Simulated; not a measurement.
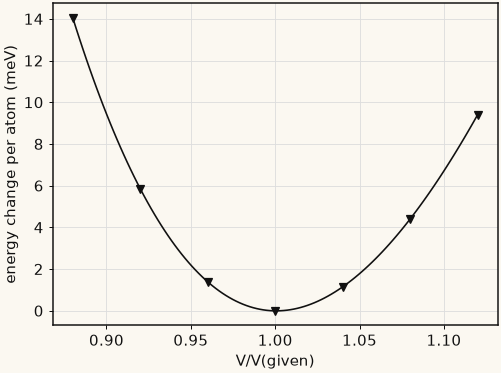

The plot gives the computed energy change per atom against V/V(given).

Calculation: plane-wave DFT, scalar-relativistic PAW made under PBE with cores redone for the functional, no dispersion; the given relaxed cell is scaled uniformly, energy at zero smearing counts from the unscaled cell, pressure at the given Fermi-Dirac smearing is positive in compression. Level: PBE, no spin polarisation.

> For which of these solids was it computed?
A. Rb, P6_3/mmc (No. 194), 91.3 Å³/atom
B. Tl, Pm-3m (No. 221), 34.3 Å³/atom
C. Sr, Fm-3m (No. 225), 55.0 Å³/atom
D. Ta, P6_3/mmc (No. 194), 18.7 Å³/atom

A, Rb: energy change per atom from 0.00 meV to 14.06 meV, V0 91.37 Å³/atom, B0 2.77 GPa. The others give: Tl, energy change per atom from 0.00 meV to 46.08 meV, V0 34.36 Å³/atom, B0 21.9 GPa; Ta, energy change per atom from 0 meV to 194 meV, V0 18.73 Å³/atom, B0 189 GPa; Sr, energy change per atom from 0.00 meV to 32.85 meV, V0 54.87 Å³/atom, B0 11.7 GPa.

Time and hardware: 28 timed runs behind this (PBE equation of state) took 3.8 to 14 s of wall time each (median 6.8 s), on one thread (processor not recorded). The program was a development build.
